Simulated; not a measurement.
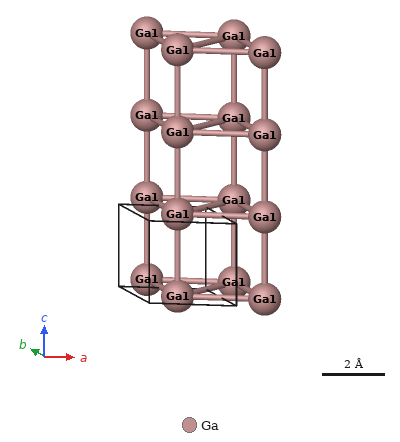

The structure (ball-and-stick view of the cell of the calculation, repeated 2 × 2 × 3, seen slightly off an axis; atoms are numbered from 1 in the order of the input). An atom can appear more than once, as a periodic image. Near neighbours in the periodic cell (some may lie outside the picture): Ga has 8 Ga at 2.72 to 2.87 Å.

# Two runs on Ga

System: Ga (Cmmm, 1 atom in the cell).
Method of run 1: DFT PBE, scalar-relativistic, plane waves, PAW, no spin polarisation.

The structure was made by a generator, so it may or may not be a known phase. Text and figures count atoms from 1; the logs count them from 0 in places.

## The input, run 1
```yaml
crystal:
  lattice:
    - [1.4364622469, -2.4807641225, 0.0]
    - [1.4364622469, 2.4807641225, 0.0]
    - [0.0, 0.0, 2.7227762845]
  atoms:
    - { symbol: Ga, position: [0.5, 0.5, 0.0] }
basis:
  ecutwfc: 420
kpoints:
  mp_grid: { grid: [22, 22, 20] }
  band_path:
    path:
      - [[0.0, 0.0, 0.0], [-0.5, 0.5, 0.0], [-0.3338219, 0.6661781, 0.0]]
      - [[0.3338219, 0.3338219, 0.0], [0.0, 0.0, 0.0], [0.0, 0.0, 0.5], [0.3338219, 0.3338219, 0.5]]
      - [[-0.3338219, 0.6661781, 0.5], [-0.5, 0.5, 0.5], [-0.5, 0.5, 0.0]]
      - [[0.0, 0.0, 0.0], [0.0, 0.5, 0.0], [0.0, 0.5, 0.5], [0.0, 0.0, 0.5], [-0.5, 0.5, 0.5]]
    npoints: 14
hamiltonian:
  xc: pbe
scf:
  occupations: { method: gaussian, width: 0.1 }
  n_extra_bands: 6
output:
  forces: true
  stress: true
  eigenvalues: true
  populations: true
  dos: { projected: true, de: 0.02, nscf_kmesh: { grid: [27, 27, 24] } }
  bader: true
  write_density: true
  write_potential: true
  elf: true
  volumetric_format: npy
```

Command:
```bash
dft run input.yaml --threads 1 --pin off --max-ram 2560MiB --backend cpu --events-out ev --progress --plain --runs-dir out
```

Hardware: 1 thread of Intel Xeon @ 2.50GHz (Skylake/Cascade Lake), 189 GiB of memory available, shared host.

## Output, shortened to warnings, some set-up lines, iterations and results (run 1)
```
Basis set: ecut = 420 eV, 393 PW (Γ), exchange–correlation on 40×40×40 points (8 copies of the dense FFT grid, shifted against one another)
Symmetry: 8 space group operations
k-points: 1463 of 9680
Initial density: superposition of atomic densities (neutral atoms: chi_scale 0, normalization atom), corrected by the library's trained network
[...]
SCF iter   1: F=—  HF=-3782.974560 eV  |F-HF|=—  |Δ(HF+E_count)|=         —  Δρ=1.35e-3  dr2=4.26e-4  ethr=1.77e-3  ⟨swp⟩=5.0  Hψ=109737  notcnv=0  defer=310
SCF iter   2: F=—  HF=-3782.974354 eV  |F-HF|=—  |Δ(HF+E_count)|=   2.06e-4  Δρ=8.97e-4  dr2=1.63e-4  ethr=3.27e-6  ⟨swp⟩=1.1  Hψ=31003  notcnv=0  defer=332
SCF iter   3: F=—  HF=-3782.974354 eV  |F-HF|=—  |Δ(HF+E_count)|=   9.28e-7  Δρ=5.08e-4  dr2=3.35e-5  ethr=1.26e-6  ⟨swp⟩=2.0  Hψ=25788  notcnv=0  defer=332
SCF iter   4: F=—  HF=-3782.974321 eV  |F-HF|=—  |Δ(HF+E_count)|=   3.24e-5  Δρ=1.19e-4  dr2=2.11e-6  ethr=2.58e-7  ⟨swp⟩=2.0  Hψ=23949  notcnv=0  defer=332
SCF iter   5: F=-3782.974320 eV  HF=-3782.974320 eV  |F-HF|=1.76e-8  |Δ(HF+E_count)|=   1.53e-6  Δρ=1.34e-5  dr2=2.46e-8  ethr=1.62e-8  ⟨swp⟩=2.0  Hψ=24597  notcnv=0  …
SCF iter   6: F=-3782.974320 eV  HF=-3782.974320 eV  |F-HF|=1.22e-8  |Δ(HF+E_count)|=   3.04e-8  Δρ=8.03e-6  dr2=7.90e-9  ethr=1.89e-10  ⟨swp⟩=6.7  Hψ=100800  notcnv=0
SCF 1 converged in 6 iterations: F = -3782.974320 eV  dr2 = 7.90e-9
NSCF: frozen V_eff on 158 k-points
NSCF: frozen V_eff on 2548 k-points
SCF converged after 6 iterations
Free energy (F): -3782.974320 eV
Harris-Foulkes:  -3782.974320 eV  (|F-HF|=1.22e-8)
Internal energy: -3782.971744 eV  (E = F + TS)
E sigma→0 (E₀):  -3782.973032 eV
Entropy (-TS):   -0.002576 eV (-2.576 meV/atom)
Fermi energy:    9.198541 eV
--- Per-component energies (eV) ---
  E_band       = -41.187917
  E_kinetic    = 114.632707
  E_local      = -1825.321061  (includes V_loc(G=0)·N_el)
  E_nonlocal   = 422.133763
  E_hartree    = 855.548478
  E_xc         = -69.311801
  E_vxc        = -58.060631  (∫ρ·V_xc dr)
  E_paw        = -1985.549862  (= ΣΔE_a)
  E_vpaw       = -405.674742  (= ΣTr[D̂ρ^β])
  E_aug_tail   = -0.000116  (compensation charges beyond the density's cutoff)
  E_ewald      = -1295.103852
  E_smearing   = -0.002576  (= −TS)
  E_closure    = 0.000000  (closes the sum)
  Σ components = -3782.974320   (vs F -3782.974320, Δ=0.00e0)
--- Forces (eV/Å), atoms counted from 1 ---
  atom   1  Ga     0.00000000     0.00000000     0.00000000
  max |Σ_I F_I| component: 0.00e0 eV/Å
--- Stress (GPa, compression-positive) ---
       -0.007012       0.000000       0.000000
        0.000000       0.011091       0.000000
        0.000000       0.000000       0.004962
  P = ⅓ Tr σ = 0.0030 GPa (0.030 kbar)
--- Löwdin populations: 1 site ---
  site symbol       q [e]
     0     Ga     12.9816
  spilling = 0.001416 (of n_electrons = 13.000000)
--- Bader charges: 1 site ---
  site symbol  charge [e]  shift [e]
     0     Ga      0.0000     0.0000
  estimated error of the sums over rays = 3.5e-7 e
```

For run 2 the input was changed thus:
```diff
-  xc: pbe
+  xc: lda
```

Predict how the results change.

The total energies belong to different methods, so their difference says nothing on which is more stable or more accurate. The pressure goes from 0.00 to −5.11 GPa. The functional changes from PBE to LDA. Along LDA, PBEsol, PBE and RPBE the binding weakens and the preferred volume grows, so the same cell is under more pressure with the later ones. The number of SCF iterations is the same.

## Output, shortened to warnings, some set-up lines, iterations and results (run 2)
```
Basis set: ecut = 420 eV, 393 PW (Γ)
Symmetry: 8 space group operations
k-points: 1463 of 9680
Initial density: superposition of atomic densities (neutral atoms: chi_scale 0, normalization atom), corrected by the library's trained network
[...]
SCF iter   1: F=—  HF=-3706.892809 eV  |F-HF|=—  |Δ(HF+E_count)|=         —  Δρ=6.07e-3  dr2=3.18e-3  ethr=1.77e-3  ⟨swp⟩=5.0  Hψ=110303  notcnv=0  defer=221
SCF iter   2: F=—  HF=-3706.891916 eV  |F-HF|=—  |Δ(HF+E_count)|=   8.93e-4  Δρ=3.46e-3  dr2=1.26e-3  ethr=2.45e-5  ⟨swp⟩=1.1  Hψ=31228  notcnv=0  defer=250
SCF iter   3: F=—  HF=-3706.891583 eV  |F-HF|=—  |Δ(HF+E_count)|=   3.34e-4  Δρ=4.72e-4  dr2=1.94e-5  ethr=9.66e-6  ⟨swp⟩=1.7  Hψ=17993  notcnv=0  defer=250
SCF iter   4: F=—  HF=-3706.891557 eV  |F-HF|=—  |Δ(HF+E_count)|=   2.53e-5  Δρ=3.03e-4  dr2=8.45e-6  ethr=1.49e-7  ⟨swp⟩=2.0  Hψ=26086  notcnv=0  defer=250
SCF iter   5: F=-3706.891553 eV  HF=-3706.891553 eV  |F-HF|=2.96e-8  |Δ(HF+E_count)|=   4.20e-6  Δρ=2.76e-5  dr2=7.27e-8  ethr=6.50e-8  ⟨swp⟩=2.0  Hψ=25691  notcnv=0  …
SCF iter   6: F=-3706.891553 eV  HF=-3706.891553 eV  |F-HF|=7.44e-8  |Δ(HF+E_count)|=   4.74e-8  Δρ=1.98e-5  dr2=4.76e-8  ethr=5.59e-10  ⟨swp⟩=7.8  Hψ=99326  notcnv=0
SCF 1 converged in 6 iterations: F = -3706.891553 eV  dr2 = 4.76e-8
NSCF: frozen V_eff on 158 k-points
NSCF: frozen V_eff on 2548 k-points
SCF converged after 6 iterations
Free energy (F): -3706.891553 eV
Harris-Foulkes:  -3706.891553 eV  (|F-HF|=7.44e-8)
Internal energy: -3706.888954 eV  (E = F + TS)
E sigma→0 (E₀):  -3706.890254 eV
Entropy (-TS):   -0.002599 eV (-2.599 meV/atom)
Fermi energy:    8.835003 eV
--- Per-component energies (eV) ---
  E_band       = -46.535794
  E_kinetic    = 115.088827
  E_local      = -1829.296759  (includes V_loc(G=0)·N_el)
  E_nonlocal   = 423.823723
  E_hartree    = 855.234213
  E_xc         = -69.093507
  E_vxc        = -58.769321  (∫ρ·V_xc dr)
  E_paw        = -1909.269954  (= ΣΔE_a)
  E_vpaw       = -407.862863  (= ΣTr[D̂ρ^β])
  E_aug_tail   = -0.000126  (compensation charges beyond the density's cutoff)
  E_ewald      = -1295.103852
  E_core_change = 1.728480  (= ΣΔE_core)
  E_smearing   = -0.002599  (= −TS)
  E_closure    = -0.000000  (closes the sum)
  Σ components = -3706.891553   (vs F -3706.891553, Δ=0.00e0)
--- Forces (eV/Å), atoms counted from 1 ---
  atom   1  Ga     0.00000000     0.00000000     0.00000000
  max |Σ_I F_I| component: 6.31e-30 eV/Å
--- Stress (GPa, compression-positive) ---
       -5.098870       0.000000       0.000000
        0.000000      -5.105946       0.000000
        0.000000       0.000000      -5.119030
  P = ⅓ Tr σ = -5.1079 GPa (-51.079 kbar)
--- Löwdin populations: 1 site ---
  site symbol       q [e]
     0     Ga     12.9822
  spilling = 0.001368 (of n_electrons = 13.000000)
--- Bader charges: 1 site ---
  site symbol  charge [e]  shift [e]
     0     Ga      0.0000     0.0000
  estimated error of the sums over rays = 3.6e-7 e
```

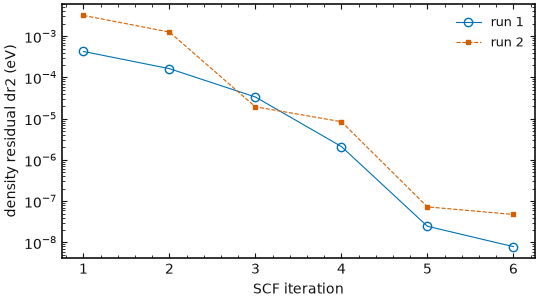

Convergence of the two runs: density residual dr2 against the SCF iteration. Run 1 takes 6 iterations in all, and run 2 takes 6.

## The two runs side by side

```csv
quantity,run 1,run 2
outcome,converged,converged
free energy per atom (eV),−3782.9743,−3706.8916
"energy per atom, smearing taken to zero (eV)",−3782.9730,−3706.8903
gap on the mesh (eV),0.00,0.00
pressure (GPa),0.00,−5.11
largest force (eV/Å),0.000,0.000
SCF iterations,6,6
irreducible k-points,1463,1463
plane waves at Γ,393,393
wall time (shared host),1.9 min,1.9 min
```

For run 2: The cell is under a tension of 5.1 GPa at this level, so it is not at its equilibrium volume.
